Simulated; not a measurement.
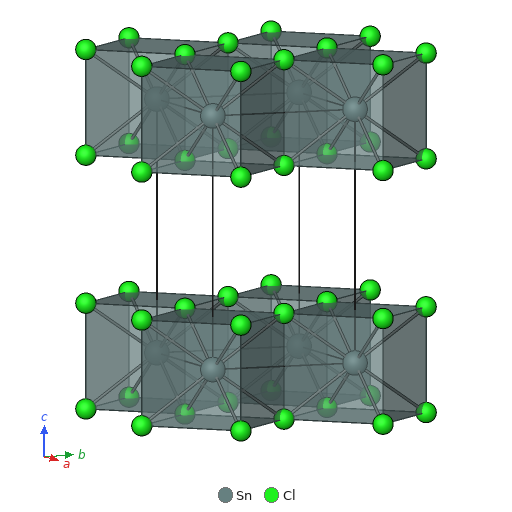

System: SnCl₄, space group P4/mmm (No. 123) (cell built by us, not taken from a database). The picture shows the cell.

Input file:
```
crystal:
  lattice:
    - [4.4944775045, 0.0, 0.0]
    - [0.0, 4.4944775045, 0.0]
    - [0.0, 0.0, 7.5171460111]
  atoms:
    - { symbol: Sn, position: [0.0, 0.0, 0.0] }
    - { symbol: Cl, position: [0.5, 0.0, 0.2083390942] }
    - { symbol: Cl, position: [0.0, 0.5, 0.7916609058] }
    - { symbol: Cl, position: [0.5, 0.0, 0.7916609058] }
    - { symbol: Cl, position: [0.0, 0.5, 0.2083390942] }
basis:
  ecutwfc: 420
kpoints:
  mp_grid: { grid: [8, 8, 6] }
hamiltonian:
  xc: pbe
scf:
  occupations: { method: fermi_dirac, width: 0.15 }
output:
  eigenvalues: true
phonons:
  method: dfpt
  eigenvectors: true
  qmesh: [2, 2, 1]
  temperatures: { t_max: 1000, t_step: 100 }
  qpath:
    path:
      - [[0.0, 0.0, 0.0], [0.0, 0.5, 0.0], [0.5, 0.5, 0.0], [0.0, 0.0, 0.0], [0.0, 0.0, 0.5], [0.0, 0.5, 0.5], [0.5, 0.5, 0.5], [0.0, 0.0, 0.5]]
      - [[0.0, 0.5, 0.0], [0.0, 0.5, 0.5]]
      - [[0.5, 0.5, 0.0], [0.5, 0.5, 0.5]]
    npoints: 8
```

Run as:
```bash
dft run input.yaml --threads 1 --pin off --max-ram 2048MiB --backend cpu --events-out ev --progress --plain --runs-dir out
```

Computed with an electronic-structure code: harmonic phonon frequencies at the irreducible points of a q mesh with atoms at rest in the given cell, q in fractions of the reciprocal cell vectors, no long-range term at q = 0, imaginary frequencies are negative, the first points where there are many; plane waves with PAW datasets. Level: PBE, no spin polarisation.

```json
{"setting": "wave cutoff", "value": "420 eV"}
{"setting": "k mesh", "value": "8×8×6"}
{"setting": "occupations", "value": "Fermi–Dirac"}
{"setting": "smearing width", "value": "0.15 eV"}
{"setting": "pressure", "value": "0 GPa"}
{"setting": "phonon method", "value": "linear response"}
{"setting": "q mesh", "value": "2×2×1"}
```

Describe the result: the phonon frequencies at several wave vectors (in fractions of the reciprocal vectors of the given cell).

Eleven modes are imaginary at (0 0 0), (0 −0.5 0) and (−0.5 −0.5 0), the softest at 210.9i cm⁻¹, so the structure is dynamically unstable. The highest mode among the wave vectors computed lies at 217.5 cm⁻¹, at (0 −0.5 0).

| at | frequency (cm⁻¹) |
| --- | --- |
| (0 0 0) | −97.0 |
| (0 0 0) | −97.0 |
| (0 0 0) | −38.2 |
| (0 0 0) | −38.2 |
| (0 0 0) | −25.4 |
| (0 0 0) | 0.0 |
| (0 0 0) | 0.0 |
| (0 0 0) | 0.0 |
| (0 0 0) | 160.2 |
| (0 0 0) | 166.8 |
| (0 0 0) | 166.8 |
| (0 0 0) | 182.6 |
| (0 0 0) | 182.6 |
| (0 0 0) | 205.9 |
| (0 0 0) | 210.7 |
| (0 −0.5 0) | −68.6 |
| (0 −0.5 0) | −32.8 |
| (0 −0.5 0) | 31.2 |
| (0 −0.5 0) | 43.9 |
| (0 −0.5 0) | 99.9 |
| (0 −0.5 0) | 106.2 |
| (0 −0.5 0) | 106.6 |
| (0 −0.5 0) | 115.5 |
| (0 −0.5 0) | 121.5 |
| (0 −0.5 0) | 123.3 |
| (0 −0.5 0) | 126.1 |
| (0 −0.5 0) | 132.0 |
| (0 −0.5 0) | 144.1 |
| (0 −0.5 0) | 215.3 |
| (0 −0.5 0) | 217.5 |
| (−0.5 −0.5 0) | −210.9 |
| (−0.5 −0.5 0) | −145.2 |
| (−0.5 −0.5 0) | −80.9 |
| (−0.5 −0.5 0) | −27.8 |
| (−0.5 −0.5 0) | 27.0 |
| (−0.5 −0.5 0) | 74.2 |
| (−0.5 −0.5 0) | 74.2 |
| (−0.5 −0.5 0) | 103.4 |
| (−0.5 −0.5 0) | 103.4 |
| (−0.5 −0.5 0) | 136.7 |
| (−0.5 −0.5 0) | 172.0 |
| (−0.5 −0.5 0) | 183.4 |
| (−0.5 −0.5 0) | 210.5 |
| (−0.5 −0.5 0) | 214.0 |
| (−0.5 −0.5 0) | 214.0 |

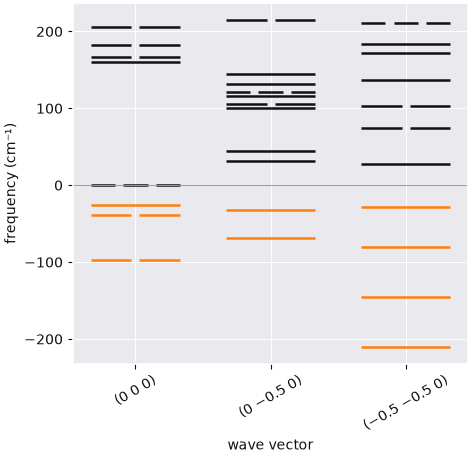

Imaginary frequencies are drawn as negative.

Caveats: levels loosely converged; metal sensitive to the k mesh; vibrations at or below zero.

Cost: the PBE phonon run behind this took 7.6 min of wall time on one thread of Intel Xeon Platinum 8488C (Sapphire Rapids), with a peak memory of 1.3 GiB. The host was shared, and the program was a development build.
